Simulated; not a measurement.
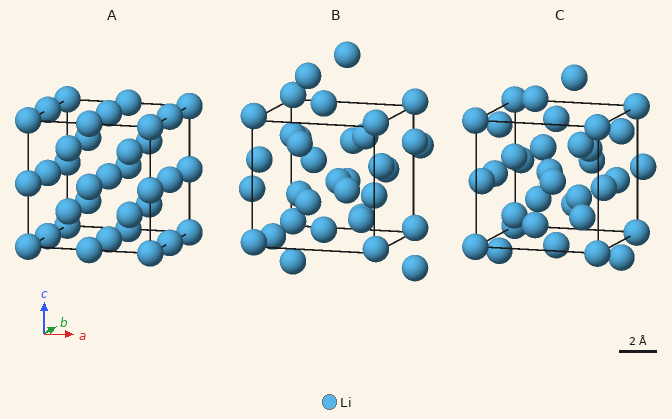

Molecular dynamics of a 16-atom cell of Li, 375 fs long. The cell was cut from the bcc crystal. 3 frames in shuffled order; frame A is the first. Style: spheres-only. Shown: the simulation cell, slightly off an axis. Atoms are followed out of the cell.

Theory: DFT PBE-D3(BJ), scalar-relativistic, plane waves, PAW. Run with plane-wave cutoff 420 eV; k-point mesh 2 × 2 × 2; Fermi-Dirac smearing 0.16 eV; volume 1.05 times that of the reference cell; Langevin thermostat (NVT); set temperature 1800 K; time step 1.5 fs; friction 0.02 per fs.

Question: Put the frames in order of time.

Answer: A, C, B, at 0 fs, 180 fs, 375 fs; the root-mean-square distance from the start grows as 0.00, 0.79, 1.57 Å. In the second half of the run the atoms are, in the root-mean-square, this far from where they began (common drift taken out): Li 1.25 Å. That is a large part of the typical shortest distance between atoms in the first frame, about 3.1 Å and still growing: the atoms leave their places as in a liquid, so the crystal loses its order.

Limits of the set-up: the k-point mesh may be coarse for a cell with partly filled bands.

Cost: 13 min on 1 thread of Arm Neoverse V2, on a shared host, peak memory 0.52 GiB.
